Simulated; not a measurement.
Ge (P6_3/mmc, No. 194): the geometry relaxed with the program, DFT r2SCAN, scalar-relativistic, plane waves, PAW; the starting structure was generated, so it need not be a known form of this composition.

```cif
data_structure
_symmetry_space_group_name_H-M 'P 1'
_symmetry_Int_Tables_number 1
_cell_length_a 2.9449
_cell_length_b 2.9449
_cell_length_c 4.9919
_cell_angle_alpha 90.000
_cell_angle_beta 90.000
_cell_angle_gamma 120.000
_cell_volume 37.49
loop_
_atom_site_label
_atom_site_type_symbol
_atom_site_fract_x
_atom_site_fract_y
_atom_site_fract_z
_atom_site_occupancy
Ge1 Ge 0.33333 0.66667 0.25000 1
Ge2 Ge 0.66667 0.33333 0.75000 1
```

What will a dark-field STEM-like image along [201] show? The image is simulated as a sum over atoms of Z^1.7, blurred by a 0.58 Å probe (no channelling). The probe carries 15 % of its weight in a tail 2.5 times as wide. Shot noise and a slight drift were added.

The columns repeat on a centred rectangular net of 1.90 × 5.10 Å (plane group c2mm). All columns are alike (Ge). The shortest distance between visible columns is 1.28 Å in projection. Along the beam the structure repeats every 7.72 Å (by the cell; the image doesn't show it).

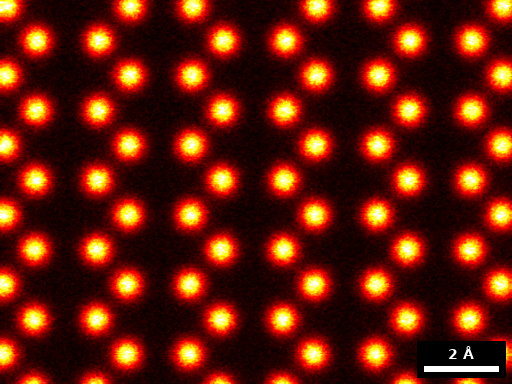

The simulated image.

Timing: the r2SCAN cell relaxation behind this (2 atoms in its input) took 3.9 min on one thread (processor not recorded). The program was a development build.
